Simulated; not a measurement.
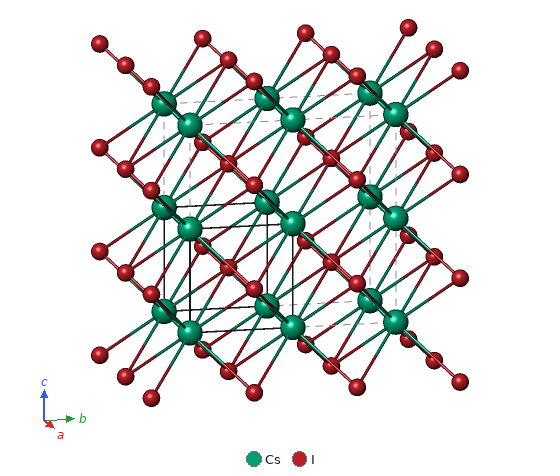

CsI (space group Pm-3m, No. 221): the end point of a relaxation with DFT, r2SCAN, plane waves, PAW; the starting structure was generated, so it need not be a known form of this composition.

Bonds are taken as Cs–I below 4.5 Å. The graph is simplified in the usual way: terminal and isolated atoms are pruned, two-connected atoms become edges.

> What kind of net remains, and which atoms are its nodes?

A uninodal 8-connected, three-periodic net: Cs and I are 8-connected nodes.

> Name the underlying net.

It is the bcu net, known from CsCl and the body-centred cubic metals.

> Is the net interpenetrated?

It is a single net, without interpenetration.

> Give the point symbol of each node (shortest cycle at each angle).

Cs and I: 4^24.6^4.

Run time: the r2SCAN relaxation behind this (2 atoms in its input) took 6.6 s of wall time on 4 threads of Arm Neoverse V1, with a peak memory of 0.61 GiB. The host was shared, and the program was a development build.
